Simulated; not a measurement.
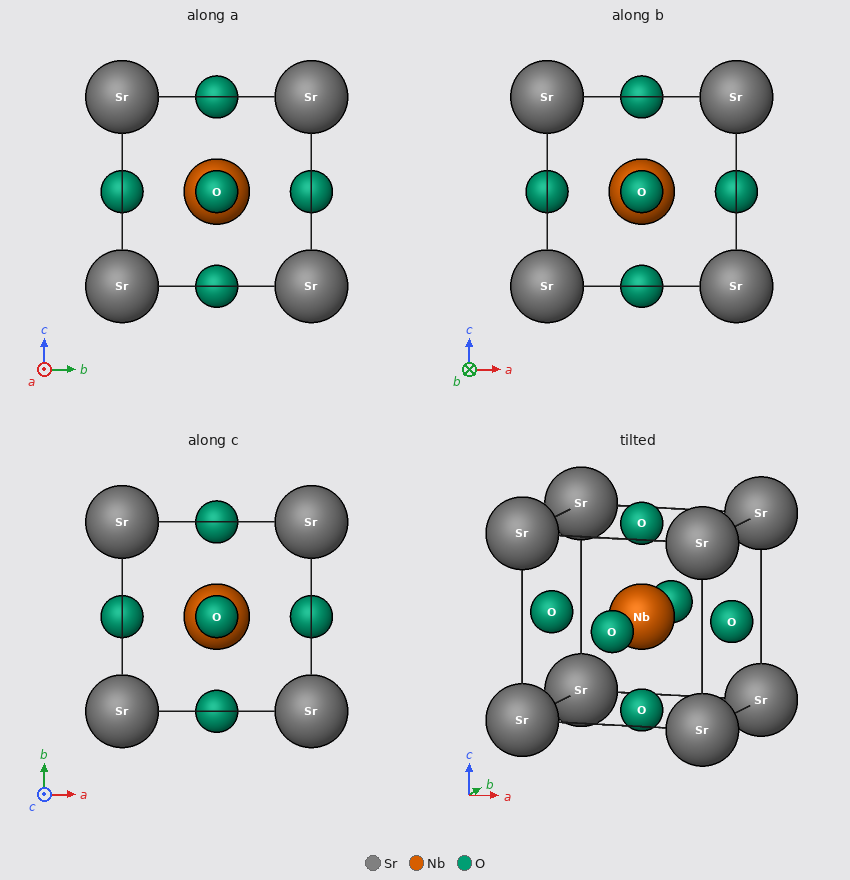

The image is a spheres-only drawing of a crystal, viewed along the a axis, along the b axis, along the c axis and slightly off an axis. The edges of the conventional unit cell are marked.

Lattice parameters: a = 4.0629 Å, b = 4.0629 Å, c = 4.0629 Å, α = 90.000°, β = 90.000°, γ = 90.000°.

From the views, write a CIF in P1 with every atom of the cell.

Answer.
```cif
data_structure
_symmetry_space_group_name_H-M 'P 1'
_symmetry_Int_Tables_number 1
_cell_length_a 4.0629
_cell_length_b 4.0629
_cell_length_c 4.0629
_cell_angle_alpha 90.000
_cell_angle_beta 90.000
_cell_angle_gamma 90.000
_cell_volume 67.07
loop_
_atom_site_label
_atom_site_type_symbol
_atom_site_fract_x
_atom_site_fract_y
_atom_site_fract_z
_atom_site_occupancy
Sr1 Sr 0.0000 0.0000 0.0000 1
Nb1 Nb 0.5000 0.5000 0.5000 1
O1 O 0.5000 0.0000 0.5000 1
O2 O 0.5000 0.5000 0.0000 1
O3 O 0.0000 0.5000 0.5000 1
```

The starting point was a random cell made by a generator, so it need not be a real form of the compound. Earlier steps of the study may have refined or changed the cell and positions. It went into a calculation with the program.

Timing: the PBE elastic-constant run behind this (5 atoms in its input) took 89 s of wall time on one thread of Arm Neoverse V1, with a peak memory of 0.56 GiB. Launch command: `dft run input.yaml --threads 1 --pin off --max-ram 2560MiB --backend cpu --events-out ev --progress --plain --runs-dir out`. The host was shared, so the time is rough. The program was a development build.
